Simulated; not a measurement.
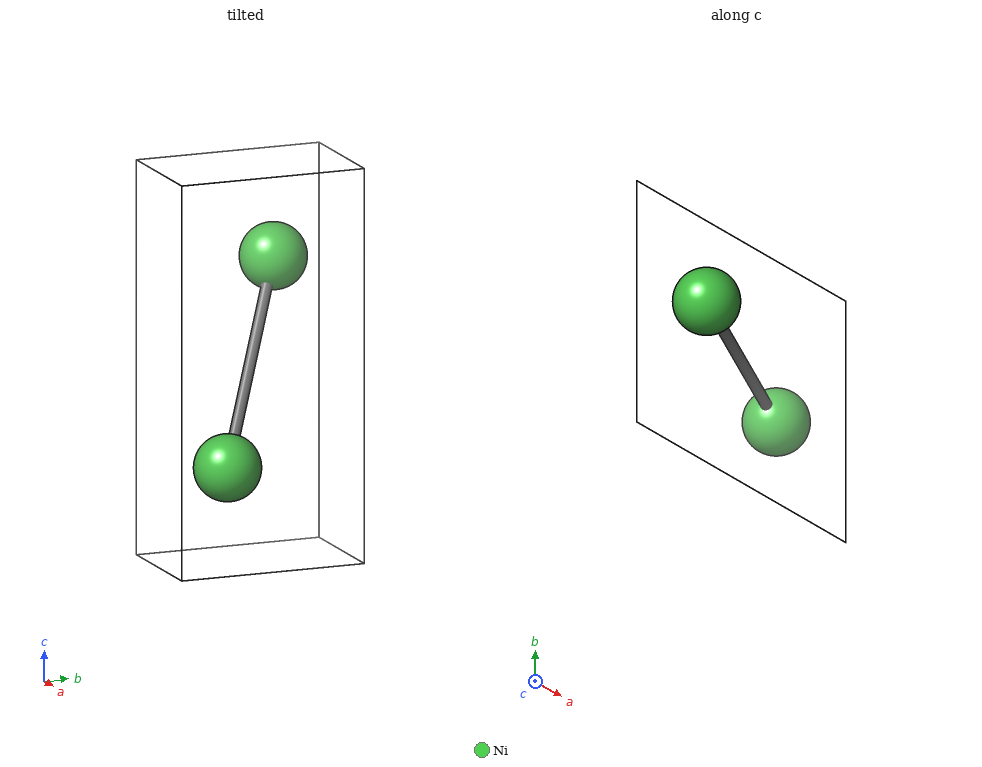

View slightly off an axis and along the c axis, drawn as a ball-and-stick model. Atoms at the boundary of the conventional unit cell (the box) are drawn once for each face, edge or corner they touch. Cell: a = 2.48 Å, b = 2.48 Å, c = 4.09 Å, α = 90.00°, β = 90.00°, γ = 120.00°.

Origin of the cell: a structure type filled with this element by a generator (whether the element takes this form wasn't checked). Earlier steps of the study may have refined or changed the cell and positions. It was the input of a calculation with the program.

In words:

Answer. The element is nickel. It belongs to space group P6_3/mmc (No. 194) and has a primitive hexagonal lattice. Its structure type: hexagonal close-packed (Mg type). The cell holds two atoms. Ni is coordinated by twelve Ni in an anticuboctahedral arrangement at about 2.5 Å. The bonds build a three-dimensional framework.

Computed with DFT PBE, scalar-relativistic, plane waves, PAW. Settings: 420 eV cutoff, k-point mesh 20×20×10, Gaussian smearing of 0.05 eV, collinear spins.

Which atoms carry magnetic moments in this run, and how do they order?

Answer. The state reached is ferromagnetic. Sizes: Ni 0.7 μB; net moment 1.3 μB in the run's cell of 2 atoms.

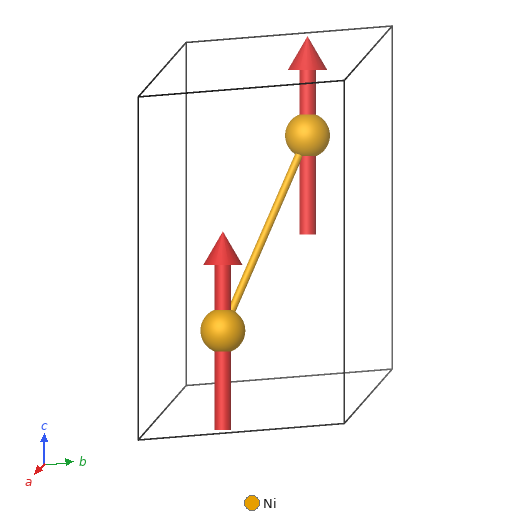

Site moments above 0.25 μB as arrows, small induced ones on non-metal atoms left out (red along the largest or up, blue against, purple across). The run's cell of 2 atoms is drawn.

Metal or not?

Answer. No gap: in this calculation bands cross the Fermi level.

Is this an equilibrium geometry for the method given?

Answer. Yes. All forces vanish to within 0.01 eV/Å. The pressure is -0.1 GPa, close to zero.

The run behind this (2 atoms in its input, 2 SCF iterations) needed 30 s (wall time) on 2 threads (processor not recorded). The program was a development build.
